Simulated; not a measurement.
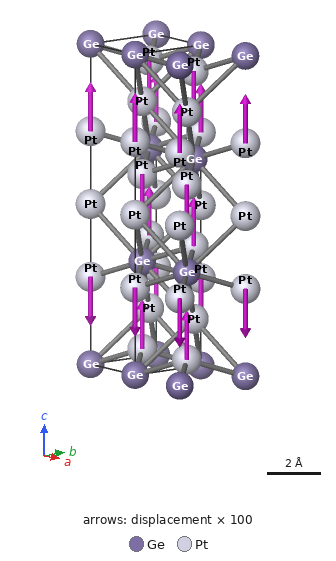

A relaxation of solid GePt₃ (a generated structure, set up in R-3m). The starting structure is drawn; purple arrows show the displacements (the part carried along by the change of the cell is left out), magnified 100 times.

A ball-and-stick model of the conventional cell (3 times the calculation's cell), repeated 2 × 1 × 1 with one cell outlined, seen slightly off an axis. Lengths and directions refer to the drawn axes.

Method: DFT PBE, scalar-relativistic, plane waves, PAW. Settings: plane-wave cutoff 420 eV; k-point mesh 12 × 12 × 12; occupations gaussian; smearing width 0.1 eV; no spin polarisation; cell and atoms relaxed; force threshold 0.01 eV/Å; at most 80 steps.

### What did the optimiser do to the structure, and how much energy did it gain?

Over 3 accepted moves (4 points after the start) the energy falls by 0.6 meV per atom. Largest force component: 0.12 eV/Å at the start, 0.0018 eV/Å at the end. Pressure: −0.03 GPa at the start and −0.01 GPa at the end. At 1 point the geometry stayed and the basis and grid were re-selected for the new cell (energy shift of less than 0.05 meV per atom at most each time). The largest moves relative to the cell, 0.019 Å, are those of Pt atoms. Ge stays in place. The drawn cell changes as follows: a = b 4.263 → 4.269 Å (+0.2 %), c 12.379 → 12.299 Å (−0.6 %); the volume changes by −0.3 %. Near-neighbour distances that change, for instance: Ge–Pt 2.573 → 2.581 Å, Ge–Pt 3.211 → 3.206 Å. The space group stays R-3m (No. 166).

Cost: the PBE cell relaxation behind this (4 atoms in its input) took 54 s on one thread of Intel Xeon 6975P-C (Granite Rapids), with a peak memory of 0.7 GiB. Command: `dft run input.yaml --threads 1 --pin off --max-ram 2560MiB --backend cpu --events-out ev --progress --plain --runs-dir out`. The host was shared, so the time is rough. The program was a development build.
